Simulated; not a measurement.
```
CELL_PARAMETERS angstrom
4.53191 0.00000 0.00000
0.00000 4.53191 0.00000
0.00000 0.00000 2.91901
ATOMIC_POSITIONS crystal
Ti 0.00000 0.00000 0.00000
Ti 0.50000 0.50000 0.50000
O 0.30296 0.30296 0.00000
O 0.19704 0.80296 0.50000
O 0.69704 0.69704 0.00000
O 0.80296 0.19704 0.50000
```

Space group P4₂/mnm; computed pressure about 15 GPa in this cell; computed without spin polarisation.

The calculation used DFT, PBE, plane-wave PAW, default files, scalar-relativistic.

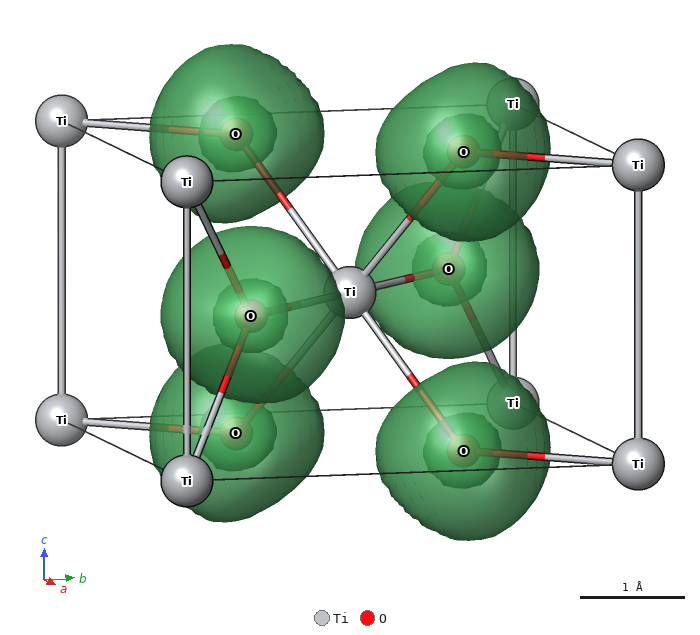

TiO₂. Isosurface of the ELF at 0.7 (green), seen slightly off an axis. Core shells and regions of very low density are left out. Sticks mark near contacts.

**Where are the electrons localised?**

At this value the surface marks out four regions wrapped around O (the valence shell of each), counted in one cell of 6 atoms. Regions shared between cells count once.

Values along some short contacts:
Ti–O (1.93 Å): the ELF peaks at about 0.80 in the valence shell of O, 0.6 Å from its nucleus, and is about 0.20 at the midpoint (no localised pair shows between them). Ti–Ti (2.92 Å): the ELF is about 0.10 at the midpoint; no shared electron pair shows on this line.

**Does the calculation make it a metal, or give it a gap?**

It is gapped, with a Kohn–Sham gap of 1.9 eV at the computed k-points, an upper bound to the gap of this method.

Cost: the run behind this (6 atoms in its input) took 14 s on one thread of Intel Xeon 6975P-C (Granite Rapids), with a peak memory of 0.46 GiB. Launch command: `dft run input.yaml --threads 1 --pin off --max-ram 3072MiB --backend cpu --events-out ev --progress --plain --runs-dir out`. The host was shared, and the program was a development build.
